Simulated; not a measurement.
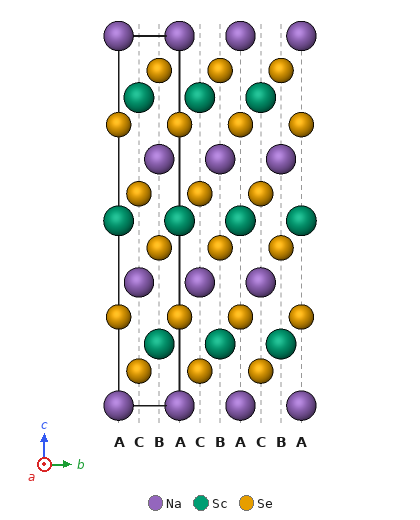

The picture looks along a close-packed row of the hexagonal mesh; c points upwards. The dashed lines mark the three columns A (0, 0), B (1/3, 2/3) and C (2/3, 1/3). The sequence starts with the first layer at or above the cell's origin.

The compound is NaScSe2, taken as the input geometry of an electronic-structure calculation (not necessarily at equilibrium); the starting structure was generated, so it need not be a known form of this composition.

Read off the stacking sequence over one period.

Answer. Na(A) – Se(C) – Sc(B) – Se(A) – Na(C) – Se(B) – Sc(A) – Se(C) – Na(B) – Se(A) – Sc(C) – Se(B) (twelve layers in 20.64 Å).

How are the Se layers alone stacked?

Answer. Se layers alone: CABCAB, the cubic close-packed type.

Which positions between or in the Se layers do the other atoms fill?

Answer. Sc: three octahedral sites; Na: three octahedral sites in each hexagonal cell.

What short polytype symbol fits?

Answer. Polytype symbol O3, Delmas's symbol (site of Na and number of slabs in the repeat).

Heights of the layers:

```
layer  atoms (column)  height (Å)  to next (Å)
    1           Na(A)        0.00         1.93
    2           Se(C)        1.93         1.51
    3           Sc(B)        3.44         1.51
    4           Se(A)        4.95         1.93
    5           Na(C)        6.88         1.93
    6           Se(B)        8.81         1.51
    7           Sc(A)       10.32         1.51
    8           Se(C)       11.83         1.93
    9           Na(B)       13.76         1.93
   10           Se(A)       15.69         1.51
   11           Sc(C)       17.20         1.51
   12           Se(B)       18.71         1.93
```

Timing: the HSE06 single point behind this (4 atoms in its input) took 41 s of wall time on 4 threads of Arm Neoverse N1, with a peak memory of 1.8 GiB. Command: `dft run input.yaml --threads 4 --pin off --max-ram 3686MiB --backend cpu --events-out ev --progress --plain --runs-dir out`. The host was shared, so the time is rough. The program was a development build.
